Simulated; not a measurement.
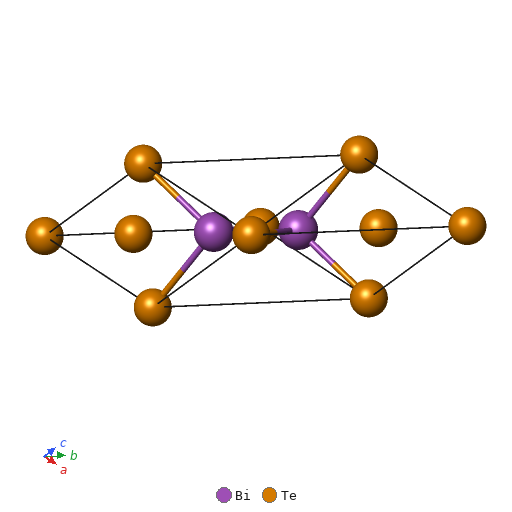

System: a slab cut from Bi₂Te₃ (slab content Bi₄Te₅), space group R-3m (No. 166) (cell built by us, not taken from a database). The picture shows the bulk cell.

Structure:
```
CELL_PARAMETERS angstrom
2.19115 1.26506 10.09799
-2.19115 1.26506 10.09799
0.00000 -2.53013 10.09799
ATOMIC_POSITIONS crystal
Bi 0.39987 0.39987 0.39987
Bi 0.60013 0.60013 0.60013
Te 0.00000 0.00000 0.00000
Te 0.20995 0.20995 0.20995
Te 0.79005 0.79005 0.79005
```

Input of one of the runs behind the figure:
```
crystal:
  lattice:
    - [4.3823071498, 0.0, 0.0]
    - [-2.1911535749, 3.7951893189, 0.0]
    - [0.0, 0.0, 31.164417219]
  atoms:
    - { symbol: Bi, position: [0.3333333333, 0.6666666667, 0.2406590807] }
    - { symbol: Te, position: [0.6666666667, 0.3333333333, 0.2959167852] }
    - { symbol: Te, position: [0.0, 0.0, 0.3800602306] }
    - { symbol: Bi, position: [0.3333333333, 0.6666666667, 0.435317935] }
    - { symbol: Te, position: [0.6666666667, 0.3333333333, 0.5] }
    - { symbol: Bi, position: [0.0, 0.0, 0.564682065] }
    - { symbol: Te, position: [0.3333333333, 0.6666666667, 0.6199397694] }
    - { symbol: Te, position: [0.6666666667, 0.3333333333, 0.7040832148] }
    - { symbol: Bi, position: [0.0, 0.0, 0.7593409193] }
basis:
  ecutwfc: 420
kpoints:
  mp_grid: { grid: [9, 9, 1] }
hamiltonian:
  xc: pbesol
scf:
  occupations: { method: gaussian, width: 0.05 }
output:
  forces: true
  eigenvalues: true
  write_density: true
  write_potential: true
  elf: true
  volumetric_format: npy
relax:
  adjacent_minimum: "off"
  f_tol: 0.02
  max_steps: 60
efield:
  axis: 3
  dipole_correction: true
  ramp_width: 0.04
```

Command:
```bash
dft run input.yaml --threads 4 --pin off --max-ram 9216MiB --backend cpu --events-out ev --progress --plain --runs-dir out
```

How it was computed, with an electronic-structure code: spacing and rumpling of the atomic planes of a slab cut from the relaxed bulk cell along the Miller plane (conventional indices), bottom to top, after all atoms relax, plane waves with PAW datasets, Γ-centred k mesh. Level: PBEsol, no spin polarisation.

space group in which the indices count 166; Miller index h 0; Miller index k 0; Miller index l 1; top plane Bi; bottom plane Bi; planes 9; surface cell (1, 1); slab thickness as cut 16.16 Å; vacuum 15 Å; surface area 16.63 Å²; surface a 4.382 Å; surface b 4.382 Å; surface angle 120 °; slab atoms 9; wave cutoff 420 eV; k mesh 9×9×1; occupations Gaussian; smearing width 0.05 eV; boundary dipole corrected.

What does the calculation give for the spacing change of each pair of planes? The cases: 1–2; 2–3; 3–4; 4–5; 5–6; 6–7; 7–8; 8–9.

The least value, −0.280 Å, is that of 2–3 and 7–8, and the largest, 0.029 Å, that of 3–4 and 6–7.

```
pair of planes  spacing change (Å)  spacing to next (Å)  content of the two planes
           1–2              -0.121                1.601                  Bi and Te
           2–3              -0.280                2.342                  Te and Te
           3–4               0.029                1.751                  Te and Bi
           4–5              -0.022                1.994                  Bi and Te
           5–6              -0.022                1.994                  Te and Bi
           6–7               0.029                1.751                  Bi and Te
           7–8              -0.280                2.342                  Te and Te
           8–9              -0.121                1.601                  Te and Bi
```

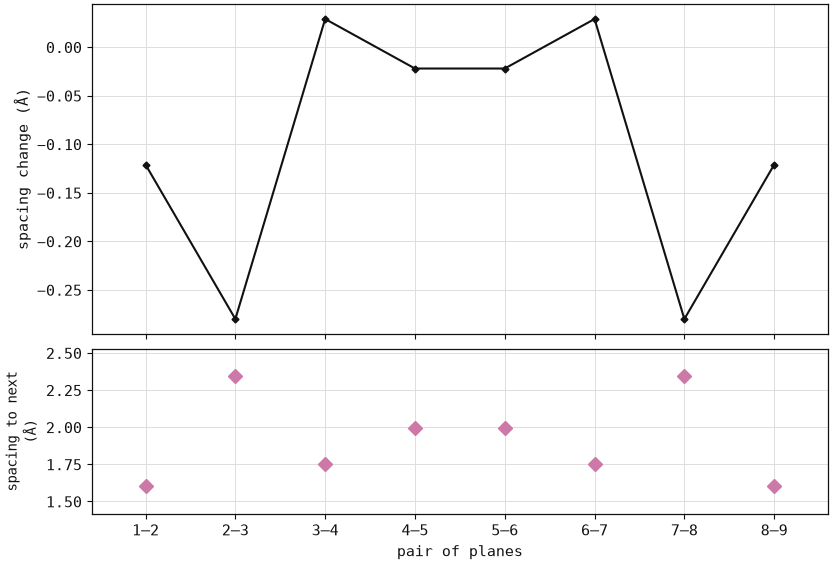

Caveats: a crossing between the sampled k points may be missed; no spin-orbit coupling, which matters for these elements; xc potential rough in thin density.

Wall times: PBEsol single point (2 runs, 5 to 9 atoms), 24 to 25 s each; PBEsol cell relaxation (5 atoms), 75 s; PBEsol relaxation (9 atoms), 2.2 min. They ran on 4 threads of Arm Neoverse V1. The times give a sense of scale, and aren't a controlled comparison. The hosts were shared, so the times are rough. The program was a development build.
